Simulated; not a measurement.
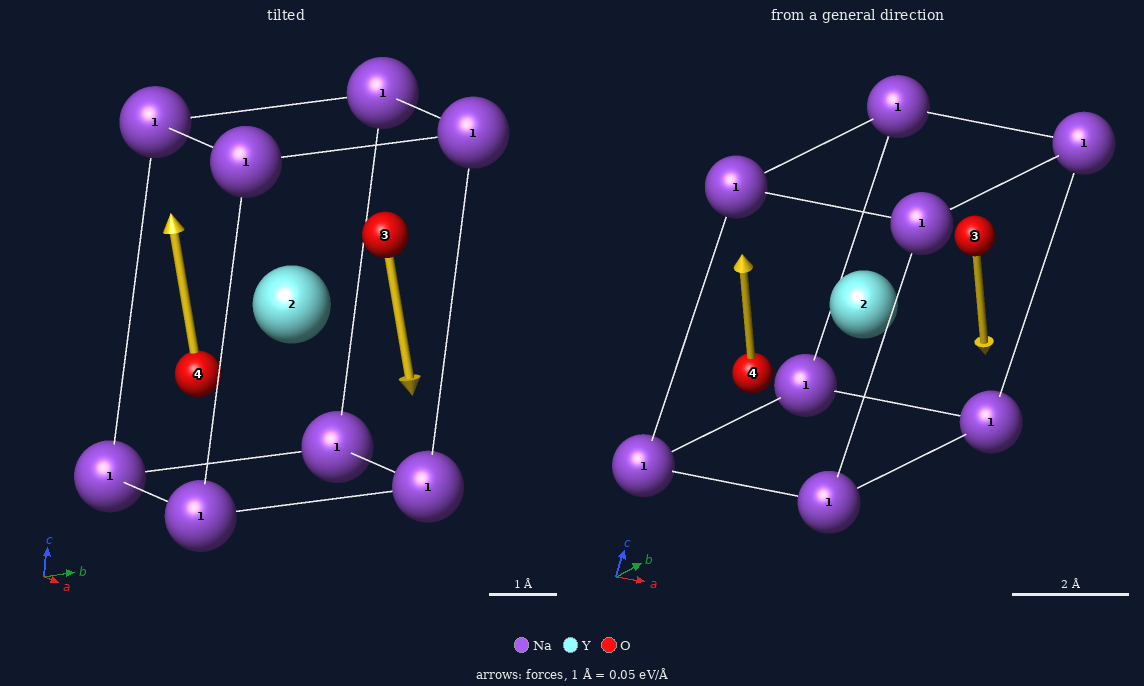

The image is a spheres-only drawing of a crystal, viewed slightly off an axis and from a general direction. The lines enclose the cell (the run's own, in a reduced setting); boundary atoms appear with their images. The arrows are the computed forces on the atoms.

System: NaYO2. Electronic-structure method: DFT, HSE06, plane waves, PAW. Parameters: a 420 eV plane-wave basis, k-points about 0.35 Å⁻¹ apart, no spin polarisation.

**Is this an equilibrium geometry?**

No. The atoms still feel forces of up to about 0.11 eV/Å, above a usual threshold of 0.01 to 0.03 eV/Å.

**Where does the largest force act?**

O3 and O4, about 0.11 eV/Å.

It goes back to a structure type filled with these elements by a generator (whether the compound takes this form wasn't checked). The cell was then strained or its atoms displaced on purpose. The program was used for an electronic-structure calculation on it.

Time and hardware: the HSE06 single point behind this (4 atoms in its input) needed 55 s on 4 threads (processor not recorded). The program was a development build.
